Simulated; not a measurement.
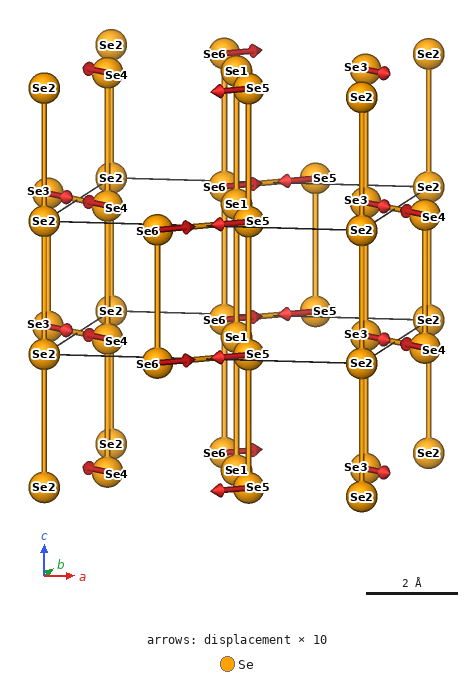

This is a relaxation of solid Se (a generated structure, set up in P4/mbm). The starting structure is drawn; red arrows show the displacements (the part carried along by the change of the cell is left out), magnified 10 times.

The picture is a ball-and-stick view of the cell of the calculation, seen slightly off an axis.

These are results of an electronic-structure code, DFT PBE, scalar-relativistic, plane waves, PAW, not measurements. (plane-wave cutoff 420 eV; k-point mesh 6 × 6 × 12; occupations gaussian; smearing width 0.1 eV; no spin polarisation; cell and atoms relaxed; force threshold 0.01 eV/Å; at most 80 steps)

Question: What did the optimiser do to the structure, and how much energy did it gain?

Answer: The largest moves relative to the cell, 0.10 Å, are those of Se3, Se4, Se5 and Se6. Se5 goes along [−1 −1 0]. The volume changes by +4.9 %, with a = b 7.185 → 7.641 Å (+6.3 %), c 2.975 → 2.759 Å (−7.3 %). Near-neighbour distances that change, for instance: Se1–Se1 2.975 → 2.759 Å, Se3–Se4 2.413 → 2.361 Å. The space group stays P4/mbm (No. 127). Over 6 accepted moves (9 points after the start) the energy falls by 0.230 eV per cell of the calculation. Largest force component: 0.0024 eV/Å at the start, 0.0056 eV/Å at the end. Pressure: 0.27 GPa at the start and −0.01 GPa at the end. The line search rejected the trial steps at points 4, 6 of the run, counted from 0. At 1 point the geometry stayed and the basis and grid were re-selected for the new cell (energy shift of 0.2 meV per cell of the calculation at most each time).

Run time: the PBE cell relaxation behind this (6 atoms in its input) took 8.2 min (wall time) on one thread of Arm Neoverse V1, with a peak memory of 0.69 GiB. Command: `dft run input.yaml --threads 1 --pin off --max-ram 2560MiB --backend cpu --events-out ev --progress --plain --runs-dir out`. The host was shared, so the time is rough. The program was a development build.
